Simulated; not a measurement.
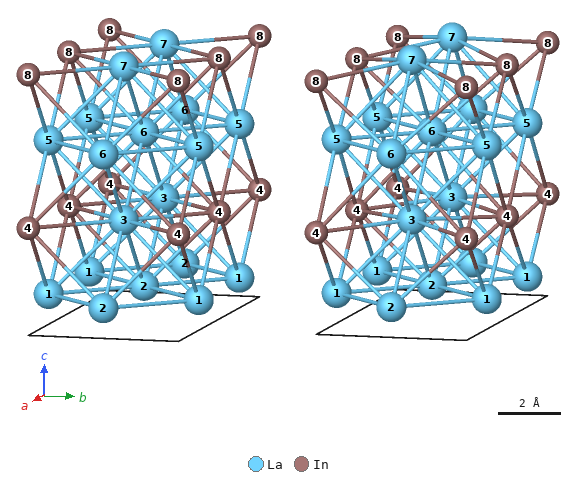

Two geometries of a slab of composition La3In (cut from the Pm-3m phase), drawn at one scale. One is the start of a relaxation, the other its converged end. Style: ball-and-stick. Shown: the 2 × 1 repeat of the cell, outlined in the plane, without the vacuum, slightly off an axis.

The calculation used an electronic-structure code, DFT PBE, scalar-relativistic, plane waves, PAW. Settings: plane-wave cutoff 420 eV; k-point mesh 7 × 7 × 1; occupations gaussian; smearing width 0.1 eV; no spin polarisation; dipole correction; atoms relaxed in a fixed cell; force threshold 0.02 eV/Å; at most 60 steps.

Which geometry has the lower energy?

Answer. The right one is the relaxed one. The slab is the (1 0 0) face of La3In. Over 3 geometry steps the energy falls by 0.187 eV per cell of the calculation. The largest force component goes from 0.63 to 0.0037 eV/Å. The largest moves relative to the layer's centre, 0.22 Å, are those of La7 and In8. In8 goes along the normal (−c). By element the largest moves are In 0.22 Å, La 0.22 Å. The cell stays as it was. Near-neighbour distances that change, for instance: La5–In8 3.590 → 3.418 Å, La5–La7 3.590 → 3.729 Å, La1–In4 3.590 → 3.469 Å, In4–La5 3.590 → 3.710 Å. Cost: 120 s on 2 threads of Arm Neoverse V1 (shared host), peak memory 0.93 GiB.
